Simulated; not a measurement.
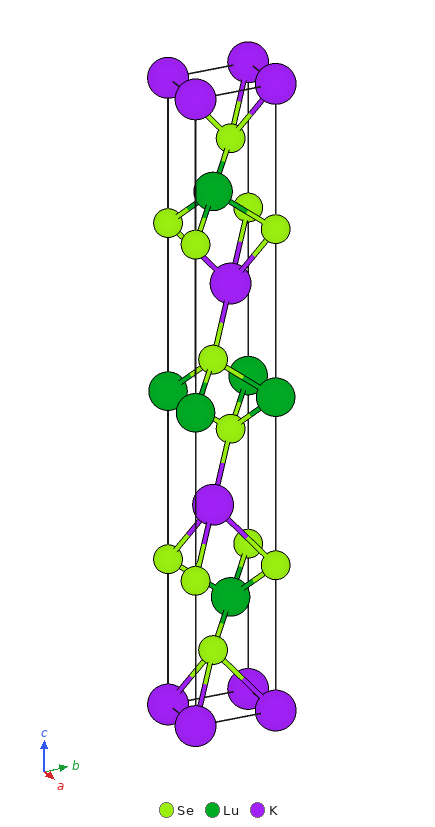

An orthographic ball-and-stick view of the structure, slightly off an axis. Atoms at the boundary of the conventional unit cell (the box) are drawn once for each face, edge or corner they touch. Cell: a = 4.00 Å, b = 4.00 Å, c = 22.87 Å, α = 90.00°, β = 90.00°, γ = 120.00°.

The structure is a generated cell, made by putting these elements into a known structure type (the compound may or may not exist in this form); no relaxation was done. It was the input of a calculation with the program.

Q: What is this?

A: The stoichiometry is KLuSe2. It is rhombohedral (trigonal R), space group R-3m (No. 166). There are 12 atoms in the cell: 3 K, 3 Lu, 6 Se. Around each Se lie three Lu and three K in a distorted octahedral arrangement (about 2.7 Å to Lu, 3.3 Å to K). Lu is coordinated by six Se in an octahedral arrangement at about 2.7 Å. K is coordinated by six Se at about 3.3 Å. With all bonds counted the structure is a three-dimensional framework. Leaving out the bonds to K, what remains is LuSe2 layers parallel to (001).

Results below were computed with DFT, PAW plane waves, r2SCAN; the settings were a 500 eV plane-wave basis, k-points about 0.24 Å⁻¹ apart, Fermi-Dirac smearing of 0.053 eV, no spin polarisation.

Q: Classify it as metallic or gapped, with the value.

A: A semiconductor at this level, with a gap of 2.19 eV on the k-mesh.

Q: What does a Bader analysis give?

A: K +0.80 e; Lu +1.90 e; Se -1.35 e.

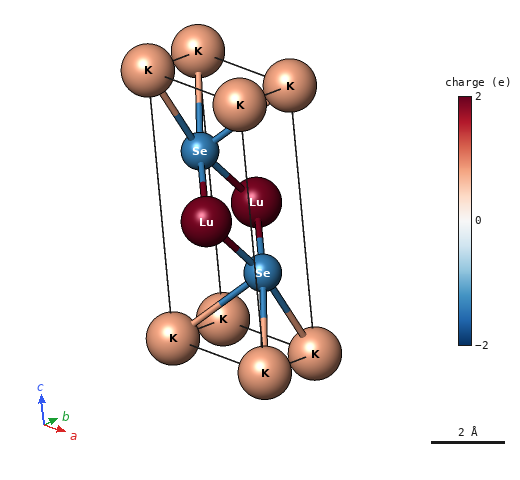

The atoms coloured by those charges. The run's cell of 4 atoms is drawn, so axes and origin can differ from the first picture.

Q: Is the structure in equilibrium?

A: No. The largest force is 0.80 eV/Å, on Se. The pressure is 4.2 GPa, so the cell would expand.

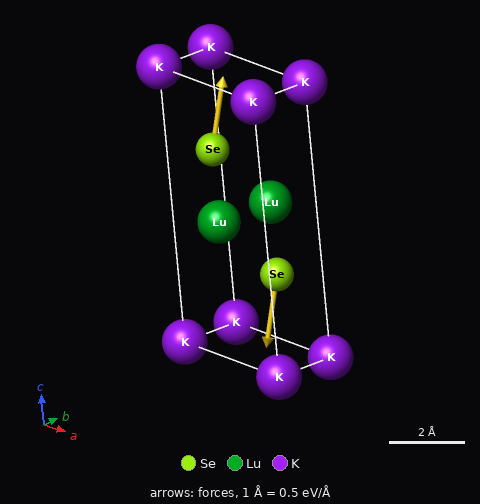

The forces as arrows. The run's cell of 4 atoms is drawn, so axes and origin can differ from the first picture.

Run time: the run behind this (4 atoms in its input) took 76 s (wall time) on one thread (processor not recorded). The program was a development build.
